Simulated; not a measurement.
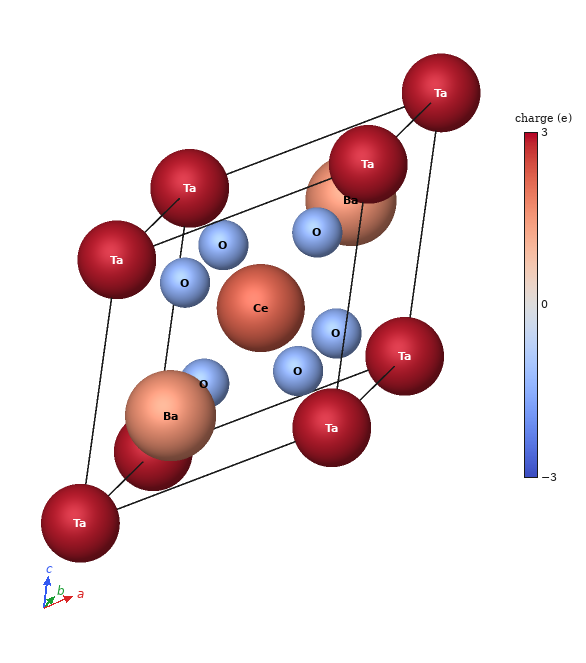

Crystal structure, spheres-only style, seen slightly off an axis. The edges of the simulation cell are marked. The atoms of this Ba$_{2}$CeTaO$_{6}$ cell are coloured by their Bader charge.

Computational set-up: DFT, PAW plane waves, r2SCAN, a cutoff energy of 500 eV, k-grid 5×5×5, Fermi-Dirac smearing of 0.1 eV, no spin polarisation (a spin-restricted run, not always the ground state).

**Give the charges by element.**

Most positive: Ta; most negative: O. Charges: about Ba +1.6 e; Ce +2.2 e; Ta +2.9 e; O -1.4 e.

Shown is a generated cell, made by putting these elements into a known structure type (the compound may or may not exist in this form), as it stood before any relaxation. It was the input of a calculation with the program.

At this level of theory the cell isn't at rest (compressed, at 8 GPa and force components up to 0.8 eV/Å), so its distances can differ from those at equilibrium, the more so the softer the solid.

Time and hardware: the run behind this (10 atoms in its input) took 96 s of wall time on one thread (processor not recorded). The program was a development build.
